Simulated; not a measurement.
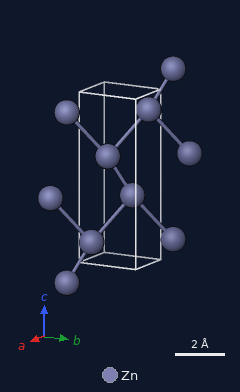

Starting structure of a crystal of Zn (built on the iodine_64 type) (coarse preliminary run). The picture is a ball-and-stick view of the cell of the calculation, seen slightly off an axis.

Case: iodine type (Cmce, No. 64).

The calculation used DFT PBEsol, scalar-relativistic, plane waves, PAW.

The input:
```yaml
crystal:
  lattice:
    - [2.6140511515, -1.7276878389, 0.0]
    - [2.6140511515, 1.7276878389, 0.0]
    - [0.0, 0.0, 7.0476692657]
  atoms:
    - { symbol: Zn, position: [0.85, 0.15, 0.117] }
    - { symbol: Zn, position: [0.65, 0.35, 0.617] }
    - { symbol: Zn, position: [0.15, 0.85, 0.883] }
    - { symbol: Zn, position: [0.35, 0.65, 0.383] }
basis:
  ecutwfc: 420
kpoints:
  mp_grid: { grid: [6, 6, 4] }
hamiltonian:
  xc: pbesol
scf:
  occupations: { method: gaussian, width: 0.1 }
  lower_state_search: "off"
output:
  forces: true
  stress: true
  eigenvalues: true
relax:
  adjacent_minimum: "off"
  f_tol: 0.04
  max_steps: 70
  cell: { stress_tol: 0.4 }
```

**Predict the outcome.**

Over 10 accepted moves (13 points after the start) the energy falls by 2.879 eV per cell of the calculation. The largest force component goes from 5.1 to 0.00039 eV/Å. The pressure goes from 16.88 to 0.01 GPa. The line search rejected the trial step at point 8 of the run, counted from 0. At 2 points the geometry stayed and the basis and grid were re-selected for the new cell (energy shift of 20.9 meV per cell of the calculation at most each time). The largest moves relative to the cell, 0.31 Å, are those of Zn1, Zn2, Zn3 and Zn4. Zn4 goes roughly along [−1 1 0]. The volume changes by −9.7 %, with a = b 3.133 → 2.714 Å (−13.4 %), c 7.048 → 8.422 Å (+19.5 %), γ 66.9° → 67.9°. Among the contacts that change: Zn1–Zn3 1.948 → 2.594 Å, Zn1–Zn1 3.133 → 2.714 Å, Zn1–Zn3 (another image) 2.927 → 2.594 Å, Zn1–Zn4 2.549 → 2.594 Å. Bond angles that change, for instance: Zn4–Zn1–Zn4 85.3° → 71.5°, Zn3–Zn1–Zn4 169.5° → 180.0°, Zn3–Zn1–Zn4 105.2° → 108.5°. The space group (tolerance 0.01 Å) goes from Cmce (No. 64) to Fmmm (No. 69).

History of the run:

```
step  E − E(0), meV/atom  largest force component, eV/Å  pressure, GPa  volume, Å³/atom                      note
   0                0.00                         5.1120          16.88           15.915                          
   1             -486.17                         1.3204           4.45           15.475                          
   2             -602.64                         0.6479           2.24           14.893                          
   3             -673.46                         0.3587           0.88           14.561                          
   4             -704.80                         0.1234           2.19           13.947                          
   5             -707.09                         0.0982           1.46           14.075                          
   6             -707.81                         0.0408          -2.13           14.742                          
   7             -713.20                         0.0117          -0.11           14.351                          
   8             -713.03                         0.0081           0.18           14.249                  rejected
   9             -713.44                         0.0010           0.06           14.312                          
  10             -718.68                         0.0010           0.60           14.312  same geometry, new basis
  11             -719.61                         0.0012           0.35           14.317                          
  12             -719.69                         0.0004           0.02           14.370                          
  13             -719.73                         0.0004           0.01           14.370  same geometry, new basis
```

The structure at the end:

```
Zn
1.0
     2.25170   -1.51550    0.00000
     2.25170    1.51550    0.00000
     0.00000    0.00000    8.42229
Zn
4
Cartesian
  2.2517 -0.7579 1.0528
  2.2517 -0.7576 5.2639
  2.2517 0.7579 7.3695
  2.2517 0.7576 3.1584
```

After the run, drawn alike:

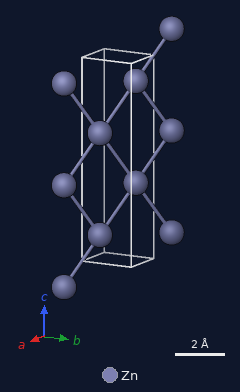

The PBEsol cell relaxation behind this (4 atoms in its input) needed 40 s (wall time) on one thread (processor not recorded). The program was a development build.
